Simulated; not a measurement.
**CaSe: density, localisation and related maps**

Input file:

```
crystal:
  lattice:
    - [0.0, 3.2303679506, 3.2303679506]
    - [3.2303679506, 0.0, 3.2303679506]
    - [3.2303679506, 3.2303679506, 0.0]
  atoms:
    - { symbol: Ca, position: [0.0, 0.0, 0.0] }
    - { symbol: Se, position: [0.25, 0.25, 0.25] }
kpoints:
  mp_grid: { grid: [6, 6, 6] }
  band_path:
    path:
      - [0.0, 0.0, 0.0]
      - [-0.5, -0.5, 0.0]
      - [-0.375, -0.375, 0.25]
      - [-0.375, 0.0, 0.375]
      - [0.0, 0.0, 0.5]
      - [-0.5, -0.25, 0.25]
      - [0.0, 0.291667, -0.291667]
    npoints: 1
hamiltonian:
  xc: pbe
scf:
  occupations: { method: fermi_dirac, width: 0.02 }
  n_extra_bands: 4
output:
  forces: true
  stress: true
  eigenvalues: true
  write_density: true
  write_potential: true
  elf: true
  volumetric_format: npy
```

Command:

```sh
dft run input.yaml --threads 4 --pin off --max-ram 4608MiB --backend cpu --events-out ev --progress --plain --runs-dir out
```

Below, planes, directions and counts refer to the conventional cell (a = 6.46 Å, b = 6.46 Å, c = 6.46 Å, α = 90.00°, β = 90.00°, γ = 90.00°).

Space group F-43m; started from the zincblende prototype, which need not be the ambient phase; changed on purpose from its base cell (hydrostatic strain -1.5%); computed pressure about 2 GPa in this cell.

Computed with DFT, PBE, plane waves, PAW.

Core electrons are frozen (PAW), and the valence fields are smoothed inside the atomic spheres.

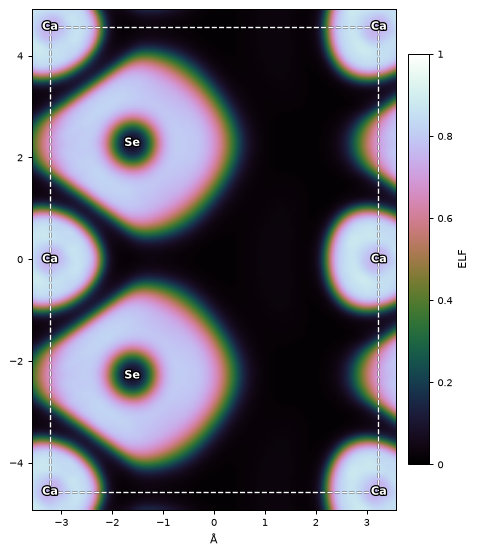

Figure 1. Electron localisation function on the (110) plane of the conventional cell.

Q: Read the bonding off the picture.

A: The plane passes through Ca and Se nuclei. Ca–Se (2.80 Å): the ELF is about 0.40 at the midpoint: a largely ionic contact. The features right at Ca lie inside the PAW spheres, where the map follows smoothed inner orbitals and isn't to be read closely.

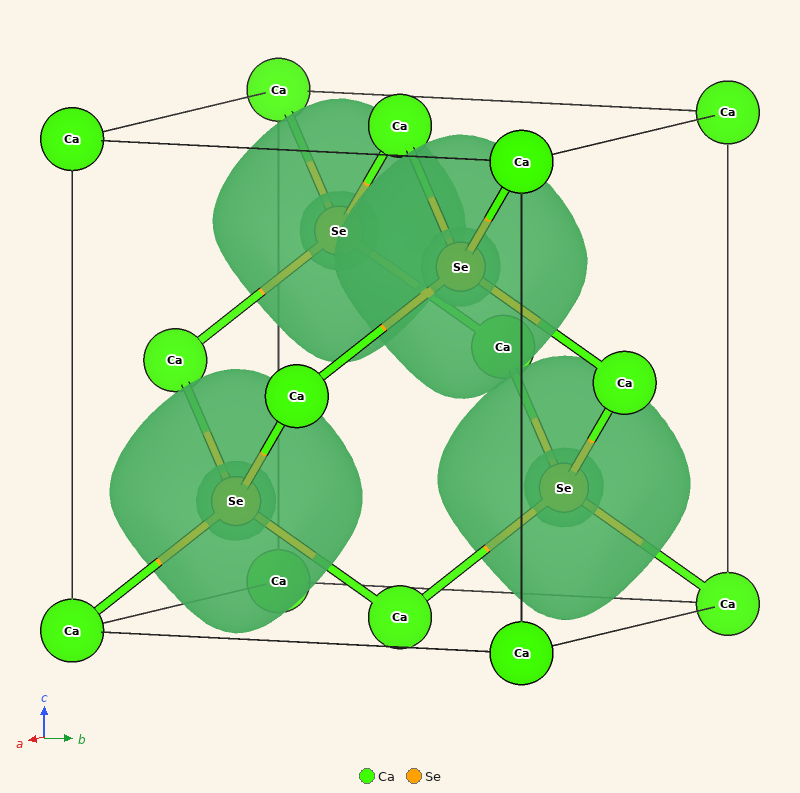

Figure 2. Isosurface of the electron localisation function at 0.6 (green), seen at an oblique angle. Core shells and regions of very low density are left out. Sticks mark near contacts.

Q: Describe the localisation domains.

A: At this value the surface marks out four regions wrapped around Se (the valence shell of each), counted in one cell of 8 atoms. Regions shared between cells count once.

Q: Does the calculation make it a metal, or give it a gap?

A: It is gapped, with a Kohn–Sham gap of 3.3 eV on the k-point mesh, an upper bound to the gap of this method.

Time and hardware: the PBE single point behind this (2 atoms in its input) took 0.96 s (wall time) on 4 threads of Arm Neoverse V1, with a peak memory of 0.34 GiB. The host was shared, so the time is rough. The program was a development build.
